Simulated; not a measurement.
# Run report: GaCo, geometry relaxation (part 1 of 2)

GaCo (Fd-3m, 4 atoms in the cell), computed with DFT PBE, scalar-relativistic, plane waves, PAW, spin-polarised.

The structure was made by swapping elements on the sites of another compound; it need not be a known phase. It belongs to a series of runs on one base structure; here: NaTl (B32) type (Fd-3m, No. 227). Figures and captions count atoms from 1; the log counts them from 0 in places.

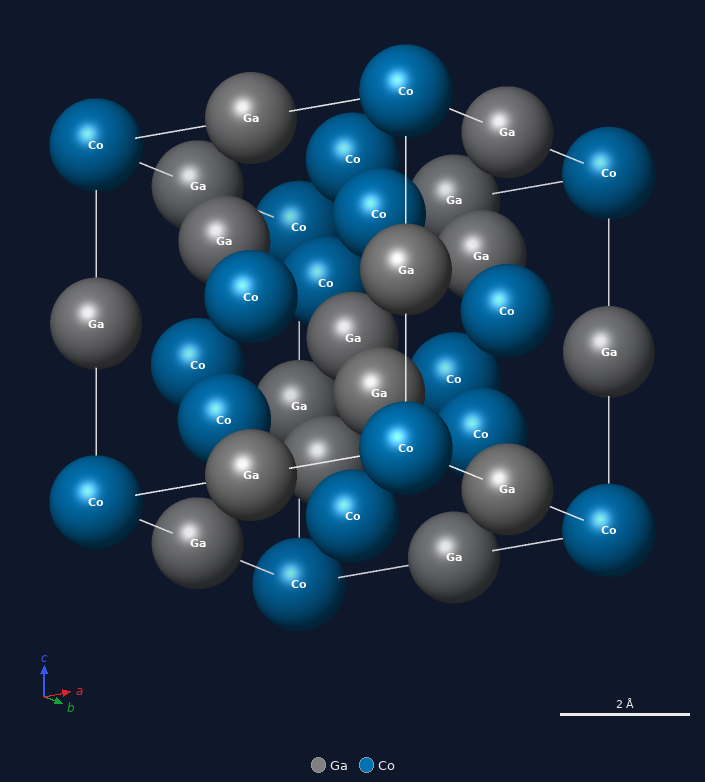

Fig. 1: The starting structure (spheres-only view of the cell 4 times as large as that of the calculation, set on its symmetry axes, seen at an oblique angle).

**Results in brief**

```json
{"quantity": "outcome", "value": "converged"}
{"quantity": "space group (tolerance 0.01 Å)", "value": "Fd-3m (227)"}
{"quantity": "electrons treated", "value": "60"}
{"quantity": "free energy", "value": "−17818.0243 eV"}
{"quantity": "Fermi energy", "value": "15.995 eV"}
{"quantity": "gap on the k-point mesh", "value": "none (metallic)"}
{"quantity": "net moment of the cell", "value": "2.14 μB"}
{"quantity": "integrated absolute moment", "value": "2.40 μB"}
{"quantity": "pressure", "value": "0.07 GPa"}
{"quantity": "final volume", "value": "50.51 Å³"}
{"quantity": "largest force (length of the vector) at the end", "value": "under 0.001 eV/Å"}
{"quantity": "final cell", "value": "a = 4.149 Å, b = 4.149 Å, c = 4.149 Å, α = 60.00°, β = 60.00°, γ = 60.00°"}
{"quantity": "hardware", "value": "1 thread of Arm Neoverse V1, 24 GiB of memory available, shared host"}
{"quantity": "wall time", "value": "21 s"}
{"quantity": "peak memory", "value": "0.35 GiB"}
```

**The input**
```yaml
crystal:
  lattice:
    - [0.0, 2.8827075894, 2.8827075894]
    - [2.8827075894, 0.0, 2.8827075894]
    - [2.8827075894, 2.8827075894, 0.0]
  atoms:
    - { symbol: Ga, position: [0.5, 0.5, 0.5] }
    - { symbol: Ga, position: [0.75, 0.75, 0.75] }
    - { symbol: Co, position: [0.0, 0.0, 0.0], spin: 1.01 }
    - { symbol: Co, position: [0.25, 0.25, 0.25], spin: 1.01 }
basis:
  ecutwfc: 420
kpoints:
  mp_grid: { grid: [6, 6, 6] }
hamiltonian:
  xc: pbe
scf:
  occupations: { method: gaussian, width: 0.1 }
  lower_state_search: "off"
output:
  forces: true
  stress: true
  eigenvalues: true
  populations: true
magnetization:
  spin_polarized: true
relax:
  adjacent_minimum: "off"
  f_tol: 0.04
  max_steps: 70
  cell: { stress_tol: 0.4 }
```

Launch command:
```bash
dft run input.yaml --threads 1 --pin off --max-ram 2560MiB --backend cpu --events-out ev --progress --plain --runs-dir out
```

**The program's output**
```
Engine: dft, aarch64-unknown-linux-gnu
Pseudopotentials: kind: paw
Pseudopotential: Ga, paw, valence charge 13, recommended cutoff 420 eV (normal), Ga.paw
Pseudopotential: Co, paw, valence charge 17, recommended cutoff 420 eV (normal), Co.paw
Functional definition: PBE
  parameter kappa = 0.804
  parameter beta = 0.06672455060314922
  exchange = pbe_x(kappa = kappa, mu = beta*pi^2/3)
  correlation = pbe_c(beta = beta)
Crystal: 4 atoms, lattice volume = 47.911 Å³
Basis set: ecut = 420 eV, 941 PW (Γ), exchange–correlation on 60×60×60 points (8 copies of the dense FFT grid, shifted against one another)
Bands: 38, of which v1, the nominal top of the filled ones, is band 30 counted from 1 (29 counted from 0)
Symmetry: 48 space group operations
Space group: Fd-3m (ITA 227), of the structure as read, at distance tolerance 3.6e-5 Å
Magnetic group: BNS 227.128 (UNI 1630), of the structure as read, at distance tolerance 3.6e-5 Å
k-points: 16 of 216
Non-local potential: Ga, projectors of the file, l = 0: 2, l = 1: 2, l = 2: 3, l = 3: 1
Non-local potential: Co, projectors of the file, l = 0: 3, l = 1: 2, l = 2: 3, l = 3: 1
PAW form: soft (Blöchl's): semilocal exchange-correlation on the pseudo side does not see the compensation charge
PAW one-centre angular grid: Ga, 590 points (default); XC on 64 Gauss nodes
PAW one-centre angular grid: Co, 590 points (default); XC on 64 Gauss nodes
Initial density: superposition of atomic densities (chi_scale 0.1, normalization cell)
Starting moments: Σ|m| = 2.02 μB on 2 of 4 sites
Initial wavefunctions: pseudopotential atomic-orbital guess
Functional: x = pbe(κ = 0.804, μ = 0.2195149727645171), c = pbe(β = 0.06672455060314922)
SCF iter   1: F=—  HF=-17819.843379 eV  |F-HF|=—  |Δ(HF+E_count)|=         —  Δρ=1.07e-1 (↑4.98e-2 ↓1.07e-1)  dr2=1.26e1  dr2_m=4.50e-1  M=1.063 μB ∫|m|=1.176 μB  β_m=0.30  ethr=3.10e-3  ⟨swp⟩=5.3  Hψ=3975  notcnv=0
preconditioner: auto → Kerker (q_TF=auto, 2.833 Å⁻¹)  [metal: Δε(μ)=0.066 eV  Ē_g=12.732 eV  σ=0.100 eV  W_gap=0.33  n_scr=14 (ndim 8)  ℏωp=35.6 eV  f_vac=0.000  D(μ)=4.06/eV (n_scr^D=58)]
spin=Collinear: Kerker preconditioning applied to the charge; magnetization (m = ρ↑ − ρ↓) channel mixes plain (no charge-response kernel on spin).
SCF iter   2: F=—  HF=-17818.534240 eV  |F-HF|=—  |Δ(HF+E_count)|=    1.31e0  Δρ=3.17e-2 (↑3.05e-2 ↓3.17e-2)  dr2=1.28e0  dr2_m=1.34e-2  M=1.532 μB ∫|m|=1.622 μB  β_m=0.30  ethr=3.10e-3  ⟨swp⟩=4.0  Hψ=2720  notcnv=0  defer=78
SCF iter   3: F=—  HF=-17818.275688 eV  |F-HF|=—  |Δ(HF+E_count)|=   2.59e-1  Δρ=1.81e-2 (↑1.67e-2 ↓1.81e-2)  dr2=1.02e0  dr2_m=8.67e-3  M=1.476 μB ∫|m|=1.571 μB  β_m=0.30  ethr=2.13e-3  ⟨swp⟩=2.3  Hψ=1751  notcnv=0  defer=76
SCF iter   4: F=—  HF=-17817.944710 eV  |F-HF|=—  |Δ(HF+E_count)|=   3.31e-1  Δρ=1.36e-2 (↑3.70e-3 ↓1.36e-2)  dr2=5.58e-2  dr2_m=2.61e-2  M=1.613 μB ∫|m|=1.741 μB  β_m=1.00  ethr=1.70e-3  ⟨swp⟩=2.7  Hψ=1804  notcnv=0  defer=76
SCF iter   5: F=—  HF=-17817.947826 eV  |F-HF|=—  |Δ(HF+E_count)|=   3.12e-3  Δρ=8.68e-3 (↑3.41e-3 ↓8.68e-3)  dr2=5.33e-2  dr2_m=3.55e-3  M=1.637 μB ∫|m|=1.806 μB  β_m=1.00  ethr=9.30e-5  ⟨swp⟩=2.6  Hψ=2081  notcnv=0  defer=64
SCF iter   6: F=—  HF=-17817.949339 eV  |F-HF|=—  |Δ(HF+E_count)|=   1.51e-3  Δρ=2.04e-3 (↑1.31e-3 ↓2.04e-3)  dr2=3.06e-3  dr2_m=3.94e-4  M=1.646 μB ∫|m|=1.824 μB  β_m=0.30  ethr=8.89e-5  ⟨swp⟩=3.0  Hψ=2212  notcnv=0  defer=64
Mixer restart at iter 6: flushing history
spin-set hold released at iteration 6 (site moments contracting): the magnetisation degrees of freedom join the quasi-Newton model from the next iteration; the mixer history was flushed
SCF iter   7: F=—  HF=-17817.953754 eV  |F-HF|=—  |Δ(HF+E_count)|=   4.41e-3  Δρ=2.10e-3 (↑1.50e-3 ↓2.10e-3)  dr2=1.62e-3  dr2_m=8.80e-4  M=1.657 μB ∫|m|=1.840 μB  β_m=0.65  ethr=5.10e-6  ⟨swp⟩=2.0  Hψ=1518  notcnv=0  defer=64
SCF iter   8: F=—  HF=-17817.960859 eV  |F-HF|=—  |Δ(HF+E_count)|=   7.11e-3  Δρ=2.49e-3 (↑2.49e-3 ↓1.17e-3)  dr2=8.75e-4  dr2_m=1.29e-3  M=1.695 μB ∫|m|=1.893 μB  β_m=0.79  ethr=2.71e-6  ⟨swp⟩=2.0  Hψ=2144  notcnv=0  defer=64
SCF iter   9: F=—  HF=-17817.961144 eV  |F-HF|=—  |Δ(HF+E_count)|=   2.85e-4  Δρ=2.53e-3 (↑5.83e-4 ↓2.53e-3)  dr2=1.30e-3  dr2_m=1.00e-3  M=1.714 μB ∫|m|=1.919 μB  β_m=0.89  ethr=1.46e-6  ⟨swp⟩=2.1  Hψ=2065  notcnv=0  defer=64
SCF iter  10: F=—  HF=-17817.961892 eV  |F-HF|=—  |Δ(HF+E_count)|=   7.48e-4  Δρ=1.97e-3 (↑1.97e-3 ↓1.25e-3)  dr2=2.60e-3  dr2_m=6.17e-5  M=1.723 μB ∫|m|=1.932 μB  β_m=0.69  ethr=1.46e-6  ⟨swp⟩=2.0  Hψ=2161  notcnv=0  defer=64
SCF iter  11: F=—  HF=-17817.961192 eV  |F-HF|=—  |Δ(HF+E_count)|=   7.00e-4  Δρ=7.75e-4 (↑1.89e-4 ↓7.75e-4)  dr2=2.07e-4  dr2_m=8.77e-5  M=1.739 μB ∫|m|=1.952 μB  β_m=0.84  ethr=1.46e-6  ⟨swp⟩=2.0  Hψ=2174  notcnv=0  defer=64
SCF iter  12: F=—  HF=-17817.961176 eV  |F-HF|=—  |Δ(HF+E_count)|=   1.60e-5  Δρ=2.96e-4 (↑1.13e-4 ↓2.96e-4)  dr2=5.54e-5  dr2_m=4.73e-6  M=1.748 μB ∫|m|=1.963 μB  β_m=0.74  ethr=3.46e-7  ⟨swp⟩=2.8  Hψ=1862  notcnv=0  defer=64
SCF iter  13: F=—  HF=-17817.961174 eV  |F-HF|=—  |Δ(HF+E_count)|=   2.36e-6  Δρ=3.92e-5 (↑3.23e-5 ↓3.92e-5)  dr2=5.26e-7  dr2_m=2.97e-7  M=1.750 μB ∫|m|=1.966 μB  β_m=0.87  ethr=9.24e-8  ⟨swp⟩=2.0  Hψ=1739  notcnv=0  defer=64
iter 14 did not close the SCF: its close was put off for a magnetic moment that had not settled (scf_convergence_deferred on its scf_iter line)
SCF iter  14: F=-17817.961174 eV  HF=-17817.961174 eV  |F-HF|=3.47e-8  |Δ(HF+E_count)|=   2.89e-7  Δρ=9.81e-6 (↑4.91e-6 ↓9.81e-6)  dr2=4.47e-8  dr2_m=1.13e-8  M=1.750 μB ∫|m|=1.967 μB  β_m=0.94  ethr=1.67e-10  ⟨swp⟩=8.3  Hψ=5817  notcnv=0
iter 15 did not close the SCF: its close was put off until two iterations running show no level that it waits for move by more than its bar (scf_convergence_deferred on its scf_iter line)
SCF iter  15: F=-17817.961174 eV  HF=-17817.961174 eV  |F-HF|=6.90e-9  |Δ(HF+E_count)|=   2.02e-8  Δρ=3.34e-6 (↑1.82e-6 ↓3.34e-6)  dr2=8.30e-9  dr2_m=4.47e-10  M=1.750 μB ∫|m|=1.967 μB  β_m=0.97  ethr=7.44e-11  ⟨swp⟩=2.0  Hψ=3995  notcnv=0
SCF iter  16: F=-17817.961174 eV  HF=-17817.961174 eV  |F-HF|=7.28e-11  |Δ(HF+E_count)|=  1.09e-10  Δρ=3.70e-7 (↑1.99e-7 ↓3.70e-7)  dr2=9.24e-11  dr2_m=8.46e-12  M=1.750 μB ∫|m|=1.967 μB  ethr=1.38e-11  ⟨swp⟩=1.9  Hψ=3317  notcnv=0
SCF 1 converged in 16 iterations: F = -17817.961174 eV  dr2 = 9.24e-11
  greatest PAW one-centre occupation: 1.001 electrons in one spin orbital (limit 2), on the Co atom at site 3 (counted from 0), in its partial waves of l = 1
relax step   1: F+E_penalty+E_count = -17817.96117410 eV  Δ(F+E_penalty+E_count) = +0.000e0 eV  max|allowed force component| = 2.703e-17 eV/Å  Δτ_max = 0.0000 Å  P = +7.961 GPa  Ω = 47.911 Å³  (16 SCF iters, dr2 threshold 1.00e-7 eV, accepted)
Crystal: 4 atoms, lattice volume = 49.359 Å³
Initial density: handed on by an earlier stage of this run
Starting moments: Σ|m| = 2.02 μB on 2 of 4 sites; this step starts from the density that it was given
Initial wavefunctions: those handed on with the density
iter 1 solved again at ethr=9.89e-6 eV; its pass at ethr=3.10e-3 eV (dr2=5.93e-3 eV) is discarded
SCF iter   1: F=—  HF=-17818.009642 eV  |F-HF|=—  |Δ(HF+E_count)|=         —  Δρ=4.31e-3 (↑3.25e-3 ↓4.31e-3)  dr2=5.79e-3  dr2_m=5.93e-3  M=1.824 μB ∫|m|=2.046 μB  β_m=0.30  ethr=9.89e-6  ⟨swp⟩=1.8  Hψ=5444  notcnv=0
preconditioner: auto → Kerker (q_TF=auto, 2.819 Å⁻¹)  [metal: Δε(μ)=0.017 eV  Ē_g=13.326 eV  σ=0.100 eV  W_gap=0.10  n_scr=14 (ndim 8)  ℏωp=35.1 eV  f_vac=0.000  D(μ)=5.45/eV (n_scr^D=64)]
spin=Collinear: Kerker preconditioning applied to the charge; magnetization (m = ρ↑ − ρ↓) channel mixes plain (no charge-response kernel on spin).
SCF iter   2: F=—  HF=-17818.009373 eV  |F-HF|=—  |Δ(HF+E_count)|=   2.69e-4  Δρ=3.41e-3 (↑3.41e-3 ↓3.24e-3)  dr2=2.77e-3  dr2_m=4.66e-3  M=1.836 μB ∫|m|=2.059 μB  β_m=0.57  ethr=9.64e-6  ⟨swp⟩=1.0  Hψ=1216  notcnv=0
SCF iter   3: F=—  HF=-17818.011020 eV  |F-HF|=—  |Δ(HF+E_count)|=   1.65e-3  Δρ=6.04e-3 (↑8.07e-4 ↓6.04e-3)  dr2=1.30e-2  dr2_m=4.59e-3  M=1.905 μB ∫|m|=2.130 μB  β_m=0.12  ethr=4.62e-6  ⟨swp⟩=2.0  Hψ=2195  notcnv=0
SCF iter   4: F=—  HF=-17818.009590 eV  |F-HF|=—  |Δ(HF+E_count)|=   1.43e-3  Δρ=2.47e-3 (↑2.47e-3 ↓1.73e-3)  dr2=1.69e-4  dr2_m=1.95e-3  M=1.912 μB ∫|m|=2.135 μB  β_m=0.34  ethr=4.62e-6  ⟨swp⟩=2.0  Hψ=1980  notcnv=0
SCF iter   5: F=—  HF=-17818.010738 eV  |F-HF|=—  |Δ(HF+E_count)|=   1.15e-3  Δρ=1.26e-3 (↑1.26e-3 ↓6.48e-4)  dr2=1.07e-3  dr2_m=2.80e-4  M=1.998 μB ∫|m|=2.226 μB  β_m=0.57  ethr=2.82e-7  ⟨swp⟩=2.4  Hψ=2159  notcnv=0
SCF iter   6: F=—  HF=-17818.010725 eV  |F-HF|=—  |Δ(HF+E_count)|=   1.30e-5  Δρ=3.41e-4 (↑3.41e-4 ↓1.89e-4)  dr2=1.21e-4  dr2_m=1.97e-5  M=2.035 μB ∫|m|=2.270 μB  β_m=0.67  ethr=2.82e-7  ⟨swp⟩=2.0  Hψ=2193  notcnv=0
SCF iter   7: F=—  HF=-17818.010726 eV  |F-HF|=—  |Δ(HF+E_count)|=   1.96e-6  Δρ=2.86e-4 (↑1.61e-4 ↓2.86e-4)  dr2=4.45e-5  dr2_m=2.83e-6  M=2.049 μB ∫|m|=2.286 μB  β_m=0.83  ethr=2.02e-7  ⟨swp⟩=2.1  Hψ=1818  notcnv=0
SCF iter   8: F=—  HF=-17818.010758 eV  |F-HF|=—  |Δ(HF+E_count)|=   3.12e-5  Δρ=3.88e-4 (↑1.95e-4 ↓3.88e-4)  dr2=9.77e-5  dr2_m=4.78e-6  M=2.051 μB ∫|m|=2.288 μB  β_m=0.86  ethr=7.42e-8  ⟨swp⟩=2.1  Hψ=1836  notcnv=0
SCF iter   9: F=—  HF=-17818.010747 eV  |F-HF|=—  |Δ(HF+E_count)|=   1.11e-5  Δρ=5.99e-5 (↑2.29e-5 ↓5.99e-5)  dr2=1.24e-6  dr2_m=3.36e-7  M=2.051 μB ∫|m|=2.289 μB  β_m=0.76  ethr=7.42e-8  ⟨swp⟩=2.1  Hψ=1892  notcnv=0
SCF iter  10: F=—  HF=-17818.010746 eV  |F-HF|=—  |Δ(HF+E_count)|=   3.25e-7  Δρ=2.34e-5 (↑1.38e-5 ↓2.34e-5)  dr2=4.59e-7  dr2_m=1.24e-8  M=2.052 μB ∫|m|=2.289 μB  β_m=0.88  ethr=2.07e-9  ⟨swp⟩=2.0  Hψ=2147  notcnv=0
SCF iter  11: F=-17818.010746 eV  HF=-17818.010746 eV  |F-HF|=5.75e-10  |Δ(HF+E_count)|=   3.90e-8  Δρ=4.21e-6 (↑4.21e-6 ↓3.51e-6)  dr2=3.87e-9  dr2_m=5.54e-9  M=2.052 μB ∫|m|=2.289 μB  ethr=6.67e-10  ⟨swp⟩=3.2  Hψ=3256  notcnv=0
SCF 2 converged in 11 iterations: F = -17818.010746 eV  dr2 = 3.87e-9
relax step   2: F+E_penalty+E_count = -17818.01074622 eV  Δ(F+E_penalty+E_count) = -4.957e-2 eV  max|allowed force component| = 2.151e-16 eV/Å  Δτ_max = 0.0000 Å  P = +3.426 GPa  Ω = 49.359 Å³  energy of the carried Pulay correction = -1.116e-3 eV  (11 SCF iters, dr2 threshold 4.00e-7 eV, accepted)
Crystal: 4 atoms, lattice volume = 50.512 Å³
Basis set: ecut = 420 eV, 965 PW (Γ), exchange–correlation on 60×60×60 points (8 copies of the dense FFT grid, shifted against one another)
iter 1 solved again at ethr=5.57e-6 eV; its pass at ethr=3.10e-3 eV (dr2=3.34e-3 eV) is discarded
```
